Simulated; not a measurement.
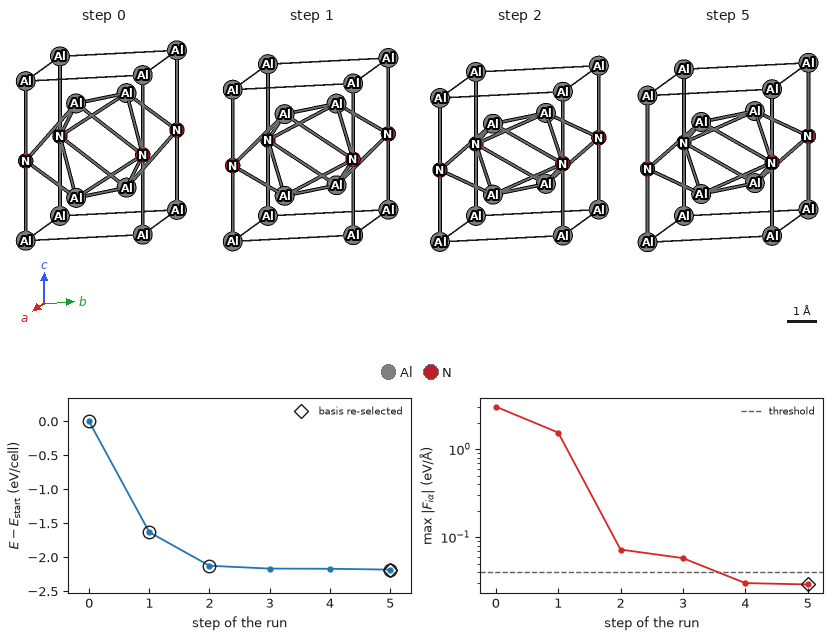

Frames of a relaxation of crystalline Al₅N (a generated structure, set up in P6/mmm) (coarse preliminary run), marked on the history of the run. A ball-and-stick model of the cell of the calculation, seen slightly off an axis.

These are results of an electronic-structure code, DFT PBE, scalar-relativistic, plane waves, PAW, not measurements. Set-up: plane-wave cutoff 420 eV; k-point mesh 6 × 6 × 4; occupations gaussian; smearing width 0.1 eV; no spin polarisation; cell and atoms relaxed; force threshold 0.04 eV/Å; at most 70 steps.

**What happens along the run?**

The largest moves relative to the cell, 0.27 Å, are those of Al atoms. N stays in place. Cell: a = b 4.271 → 4.544 Å (+6.4 %), c 5.798 → 5.329 Å (−8.1 %). Volume +4.1 %. Some distances before and after: Al–Al 2.365 → 2.711 Å, Al–N 2.899 → 2.665 Å, Al–Al 2.466 → 2.624 Å, Al–N 3.004 → 2.932 Å. The space group stays P6/mmm (No. 191). After 4 accepted moves (5 points after the start) the energy has fallen by 2.180 eV per cell of the calculation. Largest force component: 3 eV/Å at the start, 0.029 eV/Å at the end. Pressure: 13.84 GPa at the start and 0.12 GPa at the end. At 1 point the geometry stayed and the basis and grid were re-selected for the new cell (energy shift of 12.7 meV per cell of the calculation at most each time). Energy changes below include the shifts from bases selected anew. From step 0 to 1: Al atoms move most (0.15 Å), volume +0.7 %, energy −1.629 eV per cell of the calculation. From step 1 to 2: Al atoms move most (0.12 Å), volume −1.2 %, energy −0.494 eV per cell of the calculation. From step 2 to 5: volume +4.6 %, energy −56.9 meV per cell of the calculation.

```json
{"step": "0", "E − E(0), meV/atom": "0.00", "largest force component, eV/Å": "3.0442", "pressure, GPa": "13.84", "volume, Å³/atom": "15.264", "note": ""}
{"step": "1", "E − E(0), meV/atom": "-271.51", "largest force component, eV/Å": "1.5452", "pressure, GPa": "5.47", "volume, Å³/atom": "15.376", "note": ""}
{"step": "2", "E − E(0), meV/atom": "-353.89", "largest force component, eV/Å": "0.0722", "pressure, GPa": "3.67", "volume, Å³/atom": "15.185", "note": ""}
{"step": "3", "E − E(0), meV/atom": "-360.85", "largest force component, eV/Å": "0.0577", "pressure, GPa": "-0.32", "volume, Å³/atom": "15.945", "note": ""}
{"step": "4", "E − E(0), meV/atom": "-361.26", "largest force component, eV/Å": "0.0300", "pressure, GPa": "-0.03", "volume, Å³/atom": "15.886", "note": ""}
{"step": "5", "E − E(0), meV/atom": "-363.38", "largest force component, eV/Å": "0.0290", "pressure, GPa": "0.12", "volume, Å³/atom": "15.886", "note": "same geometry, new basis"}
```

The PBE cell relaxation behind this (6 atoms in its input) took 16 s of wall time on one thread of Intel Xeon at 2.7 GHz, with a peak memory of 0.38 GiB. The command was `dft run input.yaml --threads 1 --pin off --max-ram 2560MiB --backend cpu --events-out ev --progress --plain --runs-dir out`. The host was shared, so the time is rough. The program was a development build.
